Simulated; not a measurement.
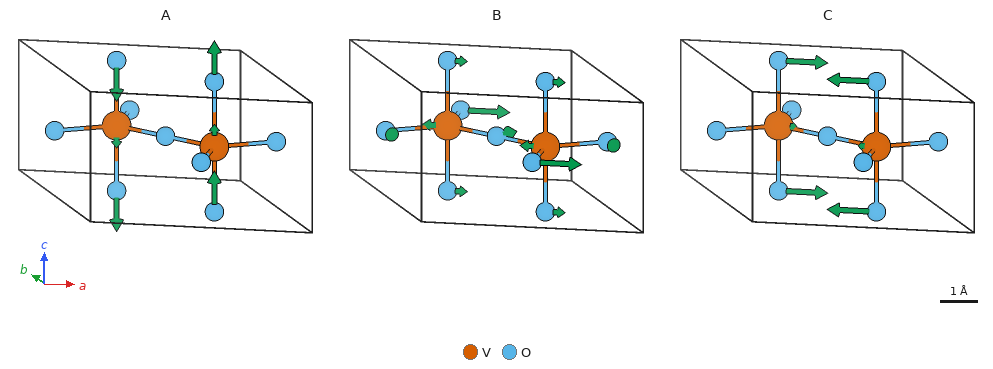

Modes of a crystal of V$_{2}$O$_{5}$ (a generated structure), space group P6/mmm (No. 191), at the zone centre (one member of each degenerate set). The green arrows give the relative displacements of the atoms. Style: ball-and-stick. Shown: the cell of the calculation, slightly off an axis.

Level of theory: DFT PBE, scalar-relativistic, plane waves, PAW.

Frequencies are those without the non-analytic (LO–TO) term.

### Which are infrared-active and which Raman-active?

A is B₁g, silent by symmetry (neither infrared- nor Raman-active) (335 cm⁻¹). B is E₁u, infrared-active by symmetry (305 cm⁻¹). C is E₂g, Raman-active by symmetry (280 cm⁻¹). The crystal has a centre of inversion, so no mode is both.

Run time: the PBE phonon run behind this took 8.4 min of wall time on one thread of Arm Neoverse V1, with a peak memory of 1.4 GiB. The host was shared, so the time is rough. The program was a development build.
